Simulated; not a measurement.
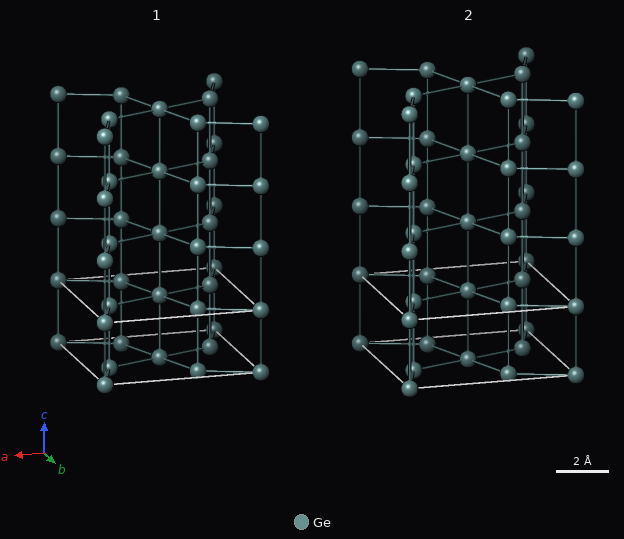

Two geometries of a crystal of Ge (a generated structure, set up in P4/mbm) (coarse preliminary run), drawn at one scale. One is the start of a relaxation, the other its converged end. A ball-and-stick model of the cell of the calculation, repeated 1 × 1 × 4 with one cell outlined, seen from a free direction.

Level of theory: DFT PBE, scalar-relativistic, plane waves, PAW. Settings: plane-wave cutoff 420 eV; k-point mesh 4 × 4 × 6; occupations gaussian; smearing width 0.1 eV; no spin polarisation; cell and atoms relaxed; force threshold 0.04 eV/Å; at most 70 steps.

### Which geometry has the lower energy?

Structure 2 is the relaxed one. The largest moves relative to the cell, 0.031 Å, are those of Ge atoms. The volume changes by +25.6 %, with a = b 6.322 → 6.742 Å (+6.7 %), c 2.505 → 2.767 Å (+10.5 %). Some distances before and after: Ge–Ge 2.505 → 2.767 Å, Ge–Ge 2.453 → 2.630 Å, Ge–Ge 2.446 → 2.547 Å. The space group stays P4/mbm (No. 127). Over 5 accepted moves (7 points after the start) the energy falls by 272 meV per atom. The largest force component goes from 0.045 to 0.0014 eV/Å. The pressure goes from 24.50 to 0.07 GPa. At 2 points the geometry stayed and the basis and grid were re-selected for the new cell (energy shift of 4.1 meV per atom at most each time). Cost: 79 s on 1 thread of Arm Neoverse V1 (shared host), peak memory 0.42 GiB.

Limits of the set-up: the k-point mesh may be coarse for a cell with partly filled bands.
